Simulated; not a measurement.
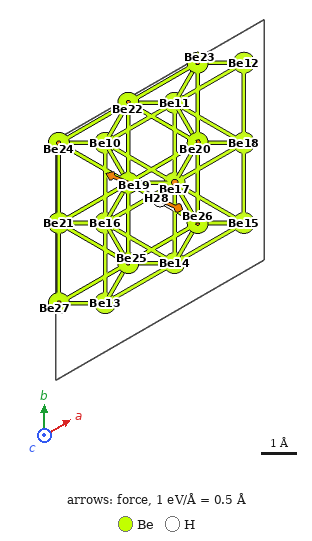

Starting geometry of a slab of composition Be$_{27}$H with the computed forces as orange arrows. The picture is a ball-and-stick view of the cell of the calculation, outlined in the plane, without the vacuum (origin shifted), seen along the c axis.

It is H on Be(0001), set down by a guess. The run was meant to prepare an end point of a later path (adatom hop) calculation, from a guessed geometry; whether the relaxed structure still is that end point isn't judged here. 9 atoms are held fixed.

These are results of DFT PBE, scalar-relativistic, plane waves, PAW, not measurements. Settings: plane-wave cutoff 420 eV; k-point mesh 3 × 3 × 1; occupations fermi dirac; smearing width 0.1 eV; no spin polarisation; atoms relaxed in a fixed cell; force threshold 0.03 eV/Å; at most 60 steps.

**What follows when this structure is relaxed?**

It isn't relaxed: the largest force vector, on the H atom, is 2.08 eV/Å. The final displacements have little in common with the starting forces (cosine between the two patterns 0.25). Over 5 geometry steps the energy falls by 0.499 eV per cell of the calculation. The largest force component left free by the constraints goes from 1.5 to 0.01 eV/Å. The H atom moves most: 0.65 Å at 78° to the normal (+c side). Largest moves by element: H 0.65 Å, Be 0.15 Å. The lattice vectors keep their values. Some distances before and after: Be–H 2.113 → 1.572 Å, Be–H 1.303 → 1.571 Å, Be–Be 2.229 → 2.339 Å, Be–H 1.494 → 1.571 Å. Bond angles that change, for instance: Be–H–Be 109.7° → 95.3°.

Limits of the set-up: the periodic images lie only 6.9 Å apart, so the values are limited by the cell's size.

Run time: the PBE relaxation behind this (28 atoms in its input) needed 53 s on one thread of AMD EPYC 9R14 (Zen 4). Launch command: `dft run input.yaml --threads 1 --pin off --max-ram 3072MiB --backend cpu --events-out ev --progress --plain --runs-dir out`. The host was shared, and the program was a development build.
